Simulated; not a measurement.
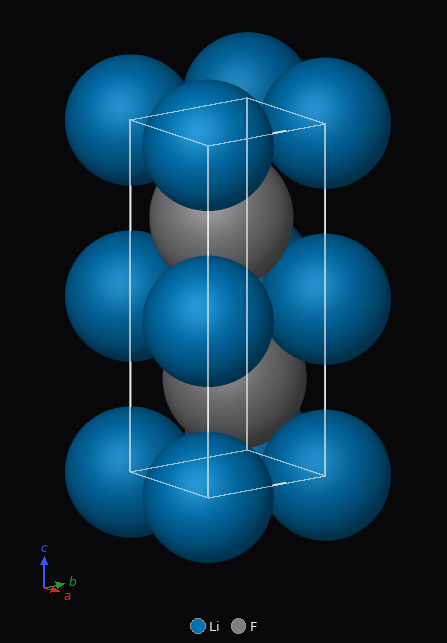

A space-filling rendering, viewed slightly off an axis. The edges of the conventional unit cell are marked.

LiF, nickel arsenide (NiAs) type, space group P6_3/mmc (No. 194), a = 2.776 Å, b = 2.776 Å, c = 5.034 Å, α = 90.00°, β = 90.00°, γ = 120.00°. The model was built from a structure type filled with these elements by a generator (whether the compound takes this form wasn't checked). The cell was then strained or its atoms displaced on purpose. It was the input of a calculation with the program.

This one geometry was computed with an electronic-structure code (DFT, plane waves, PAW) at three levels of theory: r2SCAN, PBE and HSE06. It was relaxed with r2SCAN and then strained.

### Which level gives the highest pressure at this volume, and what does that say about its equilibrium volume?

Highest: PBE (0.5 GPa), which points to the largest equilibrium volume. Lowest, with the smallest volume: r2SCAN (-3.5 GPa). Levels within 0.5 GPa of each other can't be told apart.

### How does the band gap change with the level of theory?

PBE: a gap of 8.59 eV, direct; r2SCAN: a gap of 9.53 eV, direct; HSE06: a gap of 10.87 eV, direct.

### Collect the results in a table.

| level | cutoff (eV) | k-mesh of the run's cell | gap (eV) | pressure (GPa) |
| --- | --- | --- | --- | --- |
| r2SCAN | 500 | 12×12×6 | 9.53 | -3.5 |
| PBE | 420 | 12×12×6 | 8.59 | 0.5 |
| HSE06 | 420 | 9×9×4 | 10.87 | -2.4 |

Gaps are taken on the k-mesh or band path of each run.

Wall-clock times with 4 atoms in the input: PBE single point, 0.8 s; r2SCAN single point, 1.4 s; HSE06 single point, 25 s. They ran on 4 threads (processor not recorded). Launch command: `dft run input.yaml --threads 4 --pin off --max-ram 3686MiB --backend cpu --events-out ev --progress --plain --runs-dir out`. Each time covers all that its run computed. The program was a development build.
